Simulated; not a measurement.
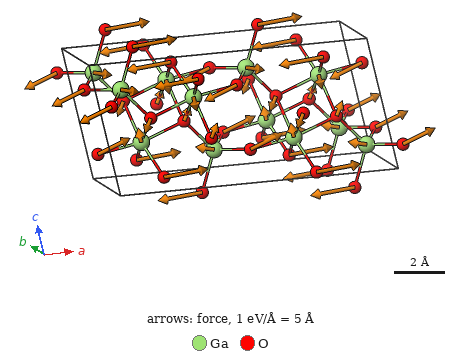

Starting geometry of a crystal of Ga2O3 (a generated structure, set up in C2/m) with the computed forces as orange arrows. Style: ball-and-stick. Shown: the conventional cell (2 times the calculation's cell), from a free direction. Lengths and directions refer to the drawn axes.

Method: DFT, PBE, plane-wave PAW, default files, scalar-relativistic, frozen cores. Set-up: plane-wave cutoff 420 eV; k-point mesh 10 × 10 × 6; occupations fermi dirac; smearing width 0.02 eV; no spin polarisation; potentials kind: paw, frozen_core: stored; atoms relaxed in a fixed cell; force threshold 0.02 eV/Å; at most 60 steps.

**Is this structure relaxed? If not, where do the atoms go?**

It isn't relaxed: the largest force vector, on O atoms, is 0.39 eV/Å. The final displacements follow the starting forces only in part (cosine between the two patterns 0.73). The largest moves, 0.085 Å, are those of O atoms. Largest moves by element: O 0.085 Å, Ga 0.022 Å. The lattice vectors keep their values. Near-neighbour distances that change, for instance: Ga–O 1.970 → 1.988 Å, Ga–O 1.804 → 1.819 Å, Ga–O 2.028 → 2.014 Å, Ga–O 1.907 → 1.920 Å. Among the angles between lasting bonds that change: Ga–O–Ga 114.0° → 111.6°, Ga–O–Ga 120.6° → 118.5°. The space group stays C2/m (No. 12). The energy falls by 4.1 meV per atom in 5 geometry steps. Largest force component: 0.39 eV/Å at the start, 0.0017 eV/Å at the end.

The run behind this (10 atoms in its input) took 45 s of wall time on 4 threads of Intel Xeon 6975P-C (Granite Rapids), with a peak memory of 1 GiB. Command: `dft run input.yaml --threads 4 --pin off --max-ram 8192MiB --backend cpu --events-out ev --progress --plain --runs-dir out`. The host was shared, and the program was a development build.
